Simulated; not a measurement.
## Two runs on KI

System: KI (Fm-3m, 2 atoms in the cell).
Method of run 1: DFT, PBEsol, plane waves, PAW, no spin polarisation.

The structure was built on a prototype by a generator. The geometry comes from this level: r2SCAN. Text and figures count atoms from 1; the logs count them from 0 in places.

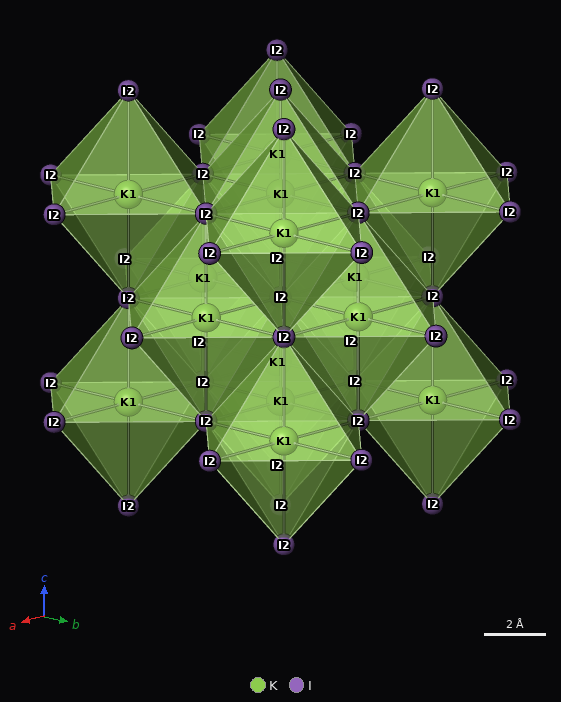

The structure as given in the input (polyhedral view of the cell 4 times as large as that of the calculation, set on its symmetry axes, seen at an oblique angle; polyhedra are completed across the faces of the cell; atoms are numbered from 1 in the order of the input).

The input, run 1:
```yaml
crystal:
  lattice:
    - [0.0, 3.544284298, 3.544284298]
    - [3.544284298, 0.0, 3.544284298]
    - [3.544284298, 3.544284298, 0.0]
  atoms:
    - { symbol: K, position: [0.0, 0.0, 0.0] }
    - { symbol: I, position: [0.5, 0.5, 0.5] }
kpoints:
  mp_grid: { grid: [4, 4, 4] }
hamiltonian:
  xc: pbesol
scf:
  occupations: { method: fixed }
  n_extra_bands: 4
output:
  forces: true
  stress: true
  eigenvalues: true
```

Command:
```bash
dft run input.yaml --threads 4 --pin off --max-ram 3686MiB --backend cpu --events-out ev --progress --plain --runs-dir out
```

Hardware: 4 threads of Arm Neoverse N1, 98 GiB of memory available, shared host.

Output, shortened to warnings, some set-up lines, iterations and results (run 1):
```
Basis set: ecut = 420 eV, 1807 PW (Γ), exchange–correlation on 72×72×72 points (8 copies of the dense FFT grid, shifted against one another)
Symmetry: 48 space group operations
k-points: 8 of 64
Initial density: superposition of atomic densities (neutral atoms: chi_scale 0, normalization atom), corrected by the library's trained network
[...]
SCF iter   1: F=—  HF=-8951.252129 eV  |F-HF|=—  |Δ(HF+E_count)|=         —  Δρ=1.76e-3  dr2=1.79e-3  ethr=1.77e-3  ⟨swp⟩=5.1  Hψ=619  notcnv=0  defer=13
SCF iter   2: F=—  HF=-8951.250519 eV  |F-HF|=—  |Δ(HF+E_count)|=   1.61e-3  Δρ=8.43e-4  dr2=4.45e-4  ethr=6.87e-6  ⟨swp⟩=2.5  Hψ=326  notcnv=0  defer=15
SCF iter   3: F=—  HF=-8951.250563 eV  |F-HF|=—  |Δ(HF+E_count)|=   4.43e-5  Δρ=3.86e-4  dr2=2.29e-4  ethr=1.71e-6  ⟨swp⟩=2.4  Hψ=263  notcnv=0  defer=14
SCF iter   4: F=—  HF=-8951.250456 eV  |F-HF|=—  |Δ(HF+E_count)|=   1.08e-4  Δρ=1.18e-4  dr2=8.94e-6  ethr=8.80e-7  ⟨swp⟩=2.0  Hψ=255  notcnv=0  defer=14
SCF iter   5: F=—  HF=-8951.250459 eV  |F-HF|=—  |Δ(HF+E_count)|=   3.18e-6  Δρ=2.25e-5  dr2=6.80e-7  ethr=3.44e-8  ⟨swp⟩=2.0  Hψ=239  notcnv=0  defer=12
SCF iter   6: F=-8951.250459 eV  HF=-8951.250459 eV  |F-HF|=4.82e-9  |Δ(HF+E_count)|=   2.57e-7  Δρ=2.76e-6  dr2=1.03e-8  ethr=3.85e-10  ⟨swp⟩=8.9  Hψ=814  notcnv=0
SCF 1 converged in 6 iterations: F = -8951.250459 eV  dr2 = 1.03e-8
SCF converged after 6 iterations
Free energy (F): -8951.250459 eV
Harris-Foulkes:  -8951.250459 eV  (|F-HF|=4.82e-9)
Internal energy: -8951.250459 eV  (E = F + TS)
E sigma→0 (E₀):  -8951.250459 eV
Fermi energy:    2.096523 eV
--- Per-component energies (eV) ---
  E_band       = -524.838989
  E_kinetic    = 442.822855
  E_local      = -2843.886360  (includes V_loc(G=0)·N_el)
  E_nonlocal   = -74.625208
  E_hartree    = 1345.327536
  E_xc         = -260.456230
  E_vxc        = -291.849630  (∫ρ·V_xc dr)
  E_paw        = -5499.237536  (= ΣΔE_a)
  E_vpaw       = -447.961500  (= ΣTr[D̂ρ^β])
  E_aug_tail   = 0.000027  (compensation charges beyond the density's cutoff)
  E_ewald      = -2061.715570
  E_core_change = 0.520027  (= ΣΔE_core)
  E_smearing   = -0.000000  (= −TS)
  E_closure    = -0.000000  (closes the sum)
  Σ components = -8951.250459   (vs F -8951.250459, Δ=0.00e0)
--- Forces (eV/Å), atoms counted from 1 ---
  atom   1  K     -0.00000000     0.00000000    -0.00000000
  atom   2  I      0.00000000    -0.00000000     0.00000000
  max |Σ_I F_I| component: 6.50e-29 eV/Å
--- Stress (GPa, compression-positive) ---
       -0.380696      -0.000000       0.000000
        0.000000      -0.380696      -0.000000
       -0.000000       0.000000      -0.380696
  P = ⅓ Tr σ = -0.3807 GPa (-3.807 kbar)
```

For run 2 the input was changed thus:
```diff
-  occupations: { method: fixed }
+  occupations: { method: fermi_dirac, width: 0.2 }
```

Predict how the results change.

The energy doesn't change within 0.01 meV per atom. The number of SCF iterations is the same.

Output, shortened to warnings, some set-up lines, iterations and results (run 2):
```
Basis set: ecut = 420 eV, 1807 PW (Γ), exchange–correlation on 72×72×72 points (8 copies of the dense FFT grid, shifted against one another)
Symmetry: 48 space group operations
k-points: 8 of 64
Initial density: superposition of atomic densities (neutral atoms: chi_scale 0, normalization atom), corrected by the library's trained network
[...]
SCF iter   1: F=—  HF=-8951.252135 eV  |F-HF|=—  |Δ(HF+E_count)|=         —  Δρ=1.76e-3  dr2=1.78e-3  ethr=1.77e-3  ⟨swp⟩=6.1  Hψ=726  notcnv=0
SCF iter   2: F=—  HF=-8951.250528 eV  |F-HF|=—  |Δ(HF+E_count)|=   1.61e-3  Δρ=8.46e-4  dr2=4.55e-4  ethr=6.84e-6  ⟨swp⟩=2.4  Hψ=315  notcnv=0
SCF iter   3: F=—  HF=-8951.250555 eV  |F-HF|=—  |Δ(HF+E_count)|=   2.72e-5  Δρ=3.72e-4  dr2=2.05e-4  ethr=1.75e-6  ⟨swp⟩=2.0  Hψ=240  notcnv=0
SCF iter   4: F=—  HF=-8951.250465 eV  |F-HF|=—  |Δ(HF+E_count)|=   9.02e-5  Δρ=1.17e-4  dr2=8.51e-6  ethr=7.88e-7  ⟨swp⟩=2.0  Hψ=231  notcnv=0
SCF iter   5: F=—  HF=-8951.250464 eV  |F-HF|=—  |Δ(HF+E_count)|=   9.37e-7  Δρ=1.72e-5  dr2=5.01e-7  ethr=3.27e-8  ⟨swp⟩=2.0  Hψ=232  notcnv=0
SCF iter   6: F=-8951.250464 eV  HF=-8951.250464 eV  |F-HF|=1.64e-9  |Δ(HF+E_count)|=   1.51e-7  Δρ=1.18e-6  dr2=9.76e-10  ethr=3.85e-10  ⟨swp⟩=7.2  Hψ=688  notcnv=0
SCF 1 converged in 6 iterations: F = -8951.250464 eV  dr2 = 9.76e-10
SCF converged after 6 iterations
Free energy (F): -8951.250464 eV
Harris-Foulkes:  -8951.250464 eV  (|F-HF|=1.64e-9)
Internal energy: -8951.250407 eV  (E = F + TS)
E sigma→0 (E₀):  -8951.250435 eV
Entropy (-TS):   -0.000057 eV (-0.028 meV/atom)
Fermi energy:    4.317586 eV
--- Per-component energies (eV) ---
  E_band       = -524.842227
  E_kinetic    = 442.822797
  E_local      = -2843.889002  (includes V_loc(G=0)·N_el)
  E_nonlocal   = -74.624889
  E_hartree    = 1345.330093
  E_xc         = -260.456314
  E_vxc        = -291.849718  (∫ρ·V_xc dr)
  E_paw        = -5499.237578  (= ΣΔE_a)
  E_vpaw       = -447.962158  (= ΣTr[D̂ρ^β])
  E_aug_tail   = 0.000027  (compensation charges beyond the density's cutoff)
  E_ewald      = -2061.715570
  E_core_change = 0.520027  (= ΣΔE_core)
  E_smearing   = -0.000057  (= −TS)
  E_closure    = 0.000000  (closes the sum)
  Σ components = -8951.250464   (vs F -8951.250464, Δ=0.00e0)
--- Forces (eV/Å), atoms counted from 1 ---
  atom   1  K     -0.00000000     0.00000000    -0.00000000
  atom   2  I      0.00000000    -0.00000000    -0.00000000
  max |Σ_I F_I| component: 6.57e-29 eV/Å
--- Stress (GPa, compression-positive) ---
       -0.380716       0.000000       0.000000
       -0.000000      -0.380716      -0.000000
       -0.000000      -0.000000      -0.380716
  P = ⅓ Tr σ = -0.3807 GPa (-3.807 kbar)
```

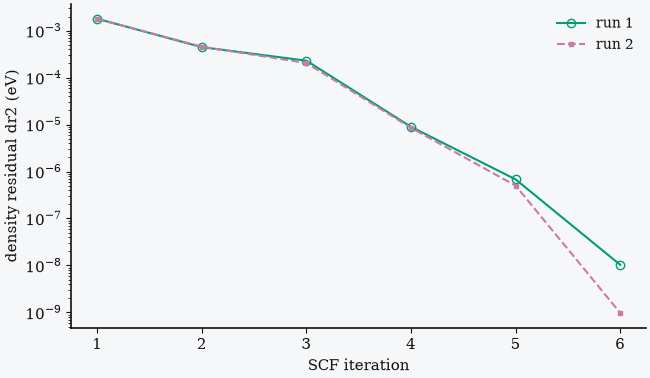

Convergence of the two runs: density residual dr2 against the SCF iteration. Run 1 takes 6 iterations in all, and run 2 takes 6.

The two runs side by side:

| quantity | run 1 | run 2 |
| --- | --- | --- |
| outcome | converged | converged |
| free energy per atom (eV) | −4475.6252 | −4475.6252 |
| gap on the mesh (eV) | 3.80 | 3.80 |
| pressure (GPa) | −0.38 | −0.38 |
| largest force (eV/Å) | 0.000 | 0.000 |
| SCF iterations | 6 | 6 |
| irreducible k-points | 8 | 8 |
| plane waves at Γ | 1807 | 1807 |
| wall time (shared host) | 0.86 s | 0.87 s |
